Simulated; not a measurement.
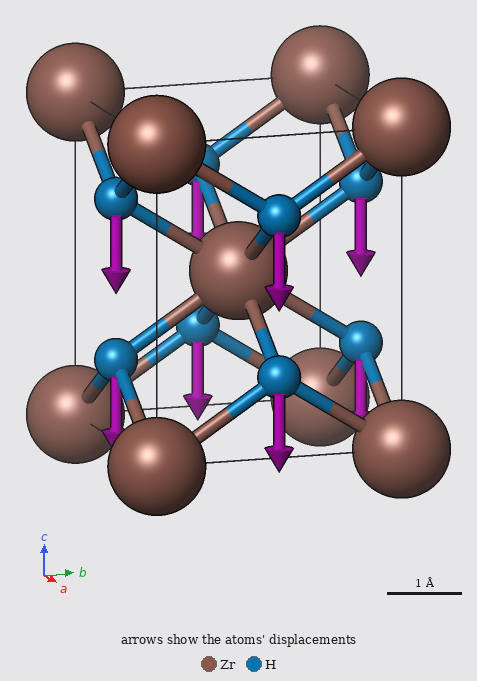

Phonons of crystalline ZrH2 (a generated structure), space group I4/mmm (No. 139), at the zone centre. The optical levels lie at 1020 (×2), 1067, 1183 (×2), 1265 cm⁻¹. One mode is drawn. The purple arrows give the relative displacements of the atoms. A ball-and-stick model of the conventional cell (2 times the calculation's cell), seen slightly off an axis. Lengths and directions refer to the drawn axes.

Method: DFT PBE, scalar-relativistic, plane waves, PAW. (plane-wave cutoff 420 eV; k-point mesh 18 × 18 × 18; occupations fermi dirac; smearing width 0.15 eV; no spin polarisation)

The frequencies depend somewhat on the k-mesh and the smearing.

Which of these frequencies is the drawn mode's?

The level at 1067 cm⁻¹. This is the A₂u mode, optical level 2 of 4, counted from below, infrared-active by symmetry. The Zr atoms hardly move; the H sublattice moves as a whole against them, along c; the kinetic energy is shared as H 98 %, Zr 2 %. The crystal is a metal, so free carriers screen the infrared response.

Run time: a run of the PBE phonon calculation behind this took 1.8 min on one thread of Intel Xeon Platinum 8259CL (Skylake/Cascade Lake), with a peak memory of 1.1 GiB. The host was shared, so the time is rough. The program was a development build.
